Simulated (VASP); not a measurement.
Geometry relaxation, with input and output: InSb (part 1 of 2)

InSb (F-43m, 2 atoms in the cell), computed with Kohn-Sham DFT of a periodic cell, PBEsol, VASP PAW PBE potentials, recommended, no spin polarisation (VASP 6.6.1).

The structure was built on a prototype by a generator; it need not be a known phase.

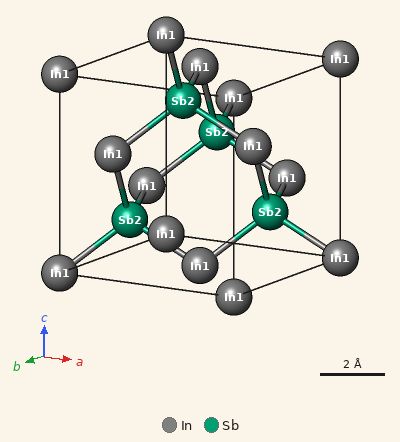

*The input geometry (ball-and-stick view of the cell 4 times as large as that of the calculation, set on its symmetry axes, seen at an oblique angle; atoms are numbered from 1 in the order of the input). An atom can appear more than once, as a periodic image.*

Near neighbours in the periodic cell (some may lie outside the picture): In has 4 Sb at 2.81 Å; Sb has 4 In at 2.81 Å.

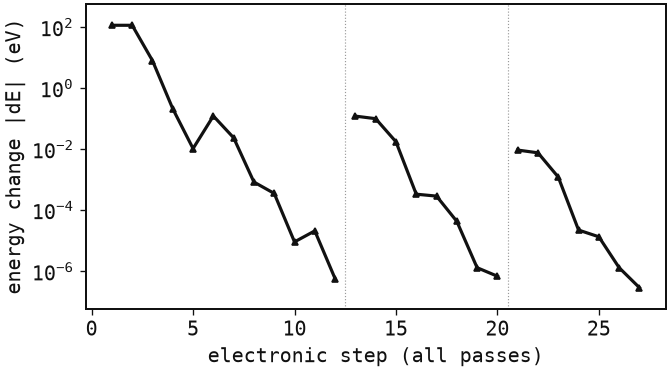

*Convergence of the self-consistent field: energy change |dE| against the electronic step. Each stretch between dotted lines is the SCF of one geometry step of a relaxation.*

The 3 ionic steps take 7 to 12 electronic steps each. The density is held fixed in the first few steps, and dE rises again when its update begins.

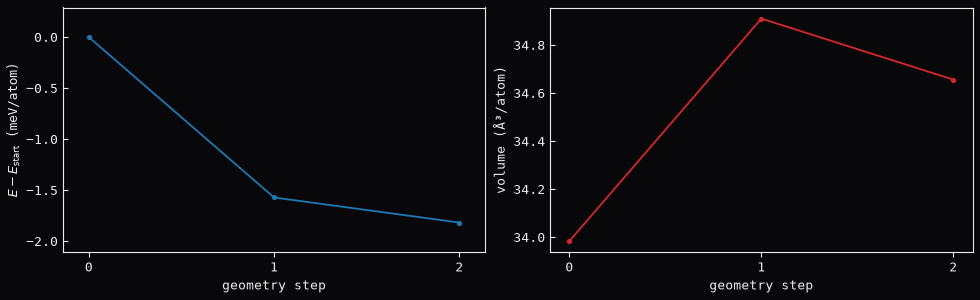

*Progress of the relaxation, step by step (steps are counted from 0).*

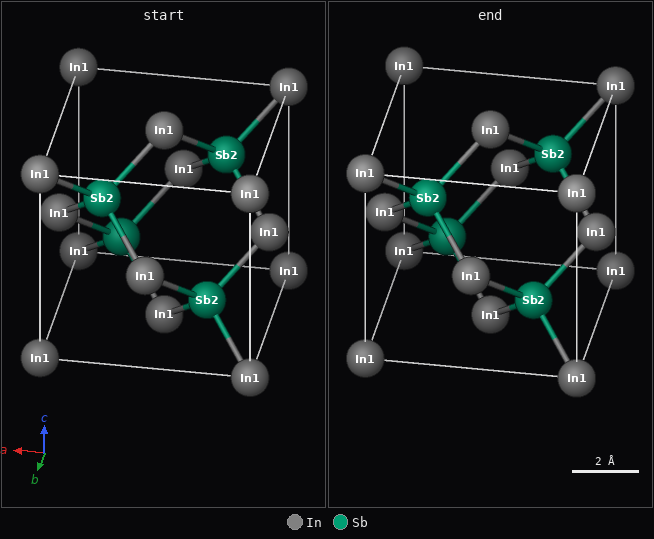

*Before (left) and after (right) the relaxation, at one scale (ball-and-stick view of the cell 4 times as large as that of the calculation, set on its symmetry axes, seen at an oblique angle).*

After 2 geometry steps the energy has fallen by 1.8 meV per atom. All forces vanish by symmetry, so only the cell relaxes. No atom moves by more than 0.005 Å relative to the cell. Cell: a = b = c 6.478 → 6.521 Å (+0.7 %). Volume +2.0 %. Among the contacts that change: In1–Sb2 2.805 → 2.824 Å. The space group stays F-43m (No. 216). (Atoms are counted from 1 in the order of the input.)

These pictures come from the run below.

INCAR:
```
SYSTEM = InSb
PREC = Accurate
ENCUT = 600
EDIFF = 1E-6
ISMEAR = 0
SIGMA = 0.03
LREAL = .False.
LASPH = .True.
NELM = 80
ALGO = Normal
ISIF = 3
LWAVE = .False.
LCHARG = .False.
GGA = PS
IBRION = 2
NSW = 90
EDIFFG = -0.01
```

KPOINTS:
```
Automatic mesh
0
Gamma
  10 10 10
  0 0 0
```

POSCAR:
```
InSb
1.0
    0.0000000000      3.2391000000      3.2391000000
    3.2391000000      0.0000000000      3.2391000000
    3.2391000000      3.2391000000      0.0000000000
In Sb
1 1
Direct
    0.0000000000      0.0000000000      0.0000000000
    0.2500000000      0.2500000000      0.2500000000
```

Run as:
```bash
cat potpaw_PBE.64/In_d/POTCAR potpaw_PBE.64/Sb/POTCAR > POTCAR
mpirun -np 1 vasp_std > vasp.out
```

OSZICAR:
```
N       E                     dE             d eps       ncg     rms          rms(c)
DAV:   1     0.114085304535E+03    0.11409E+03   -0.87354E+03  1222   0.155E+03
DAV:   2     0.286490763770E+00   -0.11380E+03   -0.11083E+03  1282   0.326E+02
DAV:   3    -0.762172475691E+01   -0.79082E+01   -0.78497E+01  1602   0.897E+01
DAV:   4    -0.783152406882E+01   -0.20980E+00   -0.20968E+00  1428   0.169E+01
DAV:   5    -0.784194300211E+01   -0.10419E-01   -0.10419E-01  1820   0.327E+00    0.406E+00
DAV:   6    -0.772013950037E+01    0.12180E+00   -0.20678E-01  1652   0.850E+00    0.230E+00
DAV:   7    -0.769665016863E+01    0.23489E-01   -0.77524E-02  1593   0.335E+00    0.632E-01
DAV:   8    -0.769581577058E+01    0.83440E-03   -0.80277E-03  1641   0.126E+00    0.273E-01
DAV:   9    -0.769616941714E+01   -0.35365E-03   -0.70491E-04  1362   0.289E-01    0.667E-02
DAV:  10    -0.769617855334E+01   -0.91362E-05   -0.33670E-05  1735   0.521E-02    0.347E-02
DAV:  11    -0.769619951302E+01   -0.20960E-04   -0.32117E-05  1302   0.498E-02    0.196E-02
DAV:  12    -0.769620008428E+01   -0.57127E-06   -0.77930E-07  1039   0.814E-03
   1 F= -.76962001E+01 E0= -.76961769E+01  d E =-.769620E+01
       N       E                     dE             d eps       ncg     rms          rms(c)
DAV:   1    -0.781667464877E+01   -0.12048E+00   -0.30966E+00  1527   0.367E+01    0.205E+00
DAV:   2    -0.771740562158E+01    0.99269E-01   -0.21260E-01  1472   0.103E+01    0.781E-01
DAV:   3    -0.770000645923E+01    0.17399E-01   -0.56320E-02  1632   0.484E+00    0.344E-01
DAV:   4    -0.769967250985E+01    0.33395E-03   -0.18153E-03  1257   0.460E-01    0.226E-01
DAV:   5    -0.769938365519E+01    0.28885E-03   -0.24094E-04  1552   0.148E-01    0.111E-01
DAV:   6    -0.769934064511E+01    0.43010E-04   -0.72981E-05  1581   0.964E-02    0.156E-02
DAV:   7    -0.769934194946E+01   -0.13043E-05   -0.54030E-06  1575   0.428E-02    0.709E-03
DAV:   8    -0.769934263521E+01   -0.68575E-06   -0.15244E-06   704   0.225E-02
   2 F= -.76993426E+01 E0= -.76993195E+01  d E =-.314255E-02
       N       E                     dE             d eps       ncg     rms          rms(c)
DAV:   1    -0.770864537030E+01   -0.93034E-02   -0.22293E-01  1532   0.944E+00    0.579E-01
DAV:   2    -0.770108181743E+01    0.75636E-02   -0.17013E-02  1477   0.299E+00    0.208E-01
DAV:   3    -0.769986872816E+01    0.12131E-02   -0.37461E-03  1627   0.125E+00    0.102E-01
DAV:   4    -0.769984642017E+01    0.22308E-04   -0.12236E-04  1242   0.110E-01    0.670E-02
DAV:   5    -0.769983300323E+01    0.13417E-04   -0.18968E-05  1536   0.435E-02    0.298E-02
DAV:   6    -0.769983430853E+01   -0.13053E-05   -0.50916E-06  1729   0.238E-02    0.491E-03
DAV:   7    -0.769983401941E+01    0.28911E-06   -0.30207E-07   631   0.104E-02
   3 F= -.76998340E+01 E0= -.76998109E+01  d E =-.363394E-02
```

Parts of OUTCAR:
```
SYSTEM = InSb
   PREC = Accurate
   ENCUT = 600
   EDIFF = 1E-6
   ISMEAR = 0
   LREAL = .False.
   LASPH = .True.
   NELM = 80
   ISIF = 3
   GGA = PS
   IBRION = 2
   NSW = 90
   EDIFFG = -0.01

 ion  position               nearest neighbor table
   1  0.000  0.000  0.000-   2 2.81   2 2.81   2 2.81   2 2.81
   2  0.250  0.250  0.250-   1 2.81   1 2.81   1 2.81   1 2.81

  LATTYP: Found a face centered cubic cell.
 ALAT       =     6.4782000000

  Lattice vectors:

 A1 = (   0.0000000000,   3.2391000000,   3.2391000000)
 A2 = (   3.2391000000,   0.0000000000,   3.2391000000)
 A3 = (   3.2391000000,   3.2391000000,   0.0000000000)

Analysis of symmetry for initial positions (statically):
=====================================================================
 Subroutine PRICEL returns:
 Original cell was already a primitive cell.

 Routine SETGRP: Setting up the symmetry group for a
 face centered cubic supercell.

 Subroutine GETGRP returns: Found 24 space group operations
 (whereof 24 operations were pure point group operations)
 out of a pool of 48 trial point group operations.

The static configuration has the point symmetry T_d .

Analysis of symmetry for dynamics (positions and initial velocities):
=====================================================================
 Subroutine PRICEL returns:
 Original cell was already a primitive cell.

 Routine SETGRP: Setting up the symmetry group for a
 face centered cubic supercell.

 Subroutine GETGRP returns: Found 24 space group operations
 (whereof 24 operations were pure point group operations)
 out of a pool of 48 trial point group operations.

The dynamic configuration has the point symmetry T_d .

 Subroutine INISYM returns: Found 24 space group operations
 (whereof 24 operations are pure point group operations),
 and found     1 'primitive' translations

----------------------------------------------------------------------------------------

                                     Primitive cell

  volume of cell :      67.9678

  direct lattice vectors                    reciprocal lattice vectors
     0.000000000  3.239100000  3.239100000    -0.154363867  0.154363867  0.154363867
     3.239100000  0.000000000  3.239100000     0.154363867 -0.154363867  0.154363867
     3.239100000  3.239100000  0.000000000     0.154363867  0.154363867 -0.154363867

  length of vectors
     4.580779150  4.580779150  4.580779150     0.267366060  0.267366060  0.267366060

  position of ions in fractional coordinates (direct lattice)
     0.000000000  0.000000000  0.000000000
     0.250000000  0.250000000  0.250000000

  ion indices of the primitive-cell ions
   primitive index   ion index
                 1           1
                 2           2

----------------------------------------------------------------------------------------

 KPOINTS: Automatic mesh

Automatic generation of k-mesh.
 Grid dimensions read from file:
 generate k-points for:   10   10   10

 Generating k-lattice:

  Cartesian coordinates                     Fractional coordinates (reciprocal lattice)
    -0.015436387  0.015436387  0.015436387     0.100000000  0.000000000  0.000000000
     0.015436387 -0.015436387  0.015436387     0.000000000  0.100000000  0.000000000
     0.015436387  0.015436387 -0.015436387     0.000000000  0.000000000  0.100000000

  Length of vectors
     0.026736606  0.026736606  0.026736606

  Shift w.r.t. Gamma in fractional coordinates (k-lattice)
     0.000000000  0.000000000  0.000000000

 Subroutine IBZKPT returns following result:
 ===========================================

 Found     47 irreducible k-points:

 Following reciprocal coordinates:
            Coordinates               Weight
  0.000000  0.000000  0.000000      1.000000
  0.100000  0.000000  0.000000      8.000000
  0.200000  0.000000  0.000000      8.000000
  0.300000  0.000000  0.000000      8.000000
  0.400000  0.000000  0.000000      8.000000
  0.500000  0.000000  0.000000      4.000000
  0.100000  0.100000  0.000000      6.000000
  0.200000  0.100000  0.000000     24.000000
  0.300000  0.100000  0.000000     24.000000
  0.400000  0.100000  0.000000     24.000000
  0.500000  0.100000  0.000000     24.000000
 -0.400000  0.100000  0.000000     24.000000
 -0.300000  0.100000  0.000000     24.000000
 -0.200000  0.100000  0.000000     24.000000
 -0.100000  0.100000  0.000000     12.000000
  0.200000  0.200000  0.000000      6.000000
  0.300000  0.200000  0.000000     24.000000
  0.400000  0.200000  0.000000     24.000000
  0.500000  0.200000  0.000000     24.000000
 -0.400000  0.200000  0.000000     24.000000
 -0.300000  0.200000  0.000000     24.000000
 -0.200000  0.200000  0.000000     12.000000
  0.300000  0.300000  0.000000      6.000000
  0.400000  0.300000  0.000000     24.000000
 [... further k-points ...]
   k-points           NKPTS =     47   k-points in BZ     NKDIM =     47   number of bands    NBANDS=     13
   number of dos      NEDOS =    301   number of ions     NIONS =      2
   total plane-waves  NPLWV =  64000
   dimension x,y,z NGX =    40 NGY =   40 NGZ =   40
   dimension x,y,z NGXF=    80 NGYF=   80 NGZF=   80
   ions per type =               1   1
   NGX,Y,Z   is equivalent  to a cutoff of  14.52, 14.52, 14.52 a.u.
   NGXF,Y,Z  is equivalent  to a cutoff of  29.03, 29.03, 29.03 a.u.
 SYSTEM =  InSb
   PREC   = accura    normal or accurate (medium, high low for compatibility)
   ISTART =      0    job   : 0-new  1-cont  2-samecut
   ICHARG =      2    charge: 1-file 2-atom 10-const
   ISPIN  =      1    spin polarized calculation?
   LNONCOLLINEAR =      F non collinear calculations
   LSORBIT =      F    spin-orbit coupling
   LASPH  =      T    aspherical Exc in radial PAW
   ENCUT  =  600.0 eV  44.10 Ry    6.64 a.u.   9.15  9.15  9.15*2*pi/ulx,y,z
   NELM   =     80;   NELMIN=  2; NELMDL= -5     # of ELM steps
   EDIFF  = 0.1E-05   stopping-criterion for ELM
   LREAL  =      F    real-space projection
   EDIFFG = -.1E-01   stopping-criterion for IOM
   NSW    =     90    number of steps for IOM
   IBRION =      2    ionic relax: 0-MD 1-quasi-New 2-CG
   NFREE  =      1    steps in history (QN), initial steepest desc. (CG)
   ISIF   =      3    stress and relaxation
   ISYM   =      2    0-nonsym 1-usesym 2-fastsym
   POTIM  = 0.5000    time-step for ionic-motion
   TEBEG  =    0.0;   TEEND  =   0.0 temperature during run
   PSTRESS=    0.0 pullay stress
   NELECT =      18.0000    total number of electrons
   NUPDOWN=      -1.0000    fix difference up-down
   EMIN   =  10.00;   EMAX   =-10.00  energy-range for DOS
   EFERMI =   0.00;   METHOD = LEGACY
   ISMEAR =     0;   SIGMA  =   0.03  broadening in eV -4-tet -1-fermi 0-gaus
   EFERMI_NEDOS =   21; number of points for ismear=-14 and -15
   IALGO  =     38    algorithm
   IMIX   =      4    mixing-type and parameters
     AMIX     =   0.40;   BMIX     =  1.00
     AMIX_MAG =   1.60;   BMIX_MAG =  1.00
  volume/ion in A,a.u.               =      33.98       229.33
  Fermi-wavevector in a.u.,A,eV,Ry     =   1.051311  1.986690 15.037912  1.105255
  Thomas-Fermi vector in A             =   2.186349
   LORBIT       =      0    0 simple, 1 ext, 2 COOP (PROOUT), +10 PAW based schemes
   GGA     = PS    functional components
   LHFCALC =     F    Hartree Fock is set to
   AEXX    =    0.0000 exact exchange contribution
   IVDW    =     0    specifies the selected vdW correction
   LEPSILON=     F    determine dielectric tensor
   LRPA    =     F    only Hartree local field effects (RPA)
 conjugate gradient relaxation of ions
 non-spin polarized calculation
 Gauss-broadening in eV      SIGMA  =   0.03
  energy-cutoff  :      600.00
  volume of cell :       67.97
 maximum number of plane-waves:      2288
 NGX is ok and might be reduce to    40
   NGX = 19   NGY = 19   NGZ = 19

--------------------------------------- Ionic step        1  -------------------------------------------

 number of electron      18.0000001 magnetization

 Free energy of the ion-electron system (eV)
  ---------------------------------------------------
  ext. energy  EPLUGINS =         0.00000000
  ---------------------------------------------------
  free energy    TOTEN  =        -7.69620008 eV

  energy without entropy =       -7.69615381  energy(sigma->0) =       -7.69617694

------------------------ aborting loop because EDIFF is reached ----------------------------------------
```

Run time: the PBEsol cell relaxation behind this (2 atoms in its input) took 71 s of wall time on one MPI rank of AMD EPYC 9R45 (Zen 5). The host was shared, so the time is rough.
